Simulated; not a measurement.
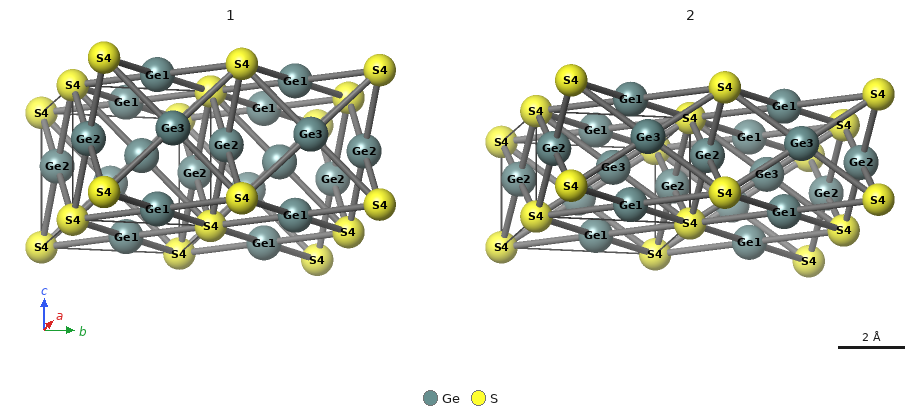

Two geometries of a crystal of Ge3S (a generated structure, set up in P4/mmm), drawn at one scale. One is the start of a relaxation, the other its converged end. The picture is a ball-and-stick view of the cell of the calculation, repeated 2 × 2 × 1 with one cell outlined, seen from a free direction.

These are results of DFT PBE, scalar-relativistic, plane waves, PAW, not measurements. Settings: plane-wave cutoff 420 eV; k-point mesh 12 × 12 × 12; occupations gaussian; smearing width 0.1 eV; no spin polarisation; cell and atoms relaxed; force threshold 0.01 eV/Å; at most 80 steps.

Q: Which one is relaxed?

A: Structure 2 is the relaxed one. The atoms keep their places relative to the cell (all moves are under 0.005 Å). The volume changes by −2.7 %, with a = b 4.298 → 4.790 Å (+11.5 %), c 4.172 → 3.270 Å (−21.6 %). Near-neighbour distances that change, for instance: Ge1–S4 3.039 → 3.387 Å, Ge2–S4 2.995 → 2.900 Å. The space group stays P4/mmm (No. 123). Over 7 accepted moves (10 points after the start) the energy falls by 111 meV per atom. All forces vanish by symmetry, so only the cell relaxes. Pressure: 0.14 GPa at the start and 0.00 GPa at the end. The line search rejected the trial step at point 6 of the run, counted from 0. The SCF was repeated twice at an unchanged geometry on a basis and grid sized afresh for the cell, which shifted the energy by 2.5 meV per atom at most.

The PBE cell relaxation behind this (4 atoms in its input) took 8.6 min of wall time on one thread of Intel Xeon at 2.5 GHz (Skylake/Cascade Lake), with a peak memory of 0.62 GiB. The command was `dft run input.yaml --threads 1 --pin off --max-ram 2560MiB --backend cpu --events-out ev --progress --plain --runs-dir out`. The host was shared, and the program was a development build.
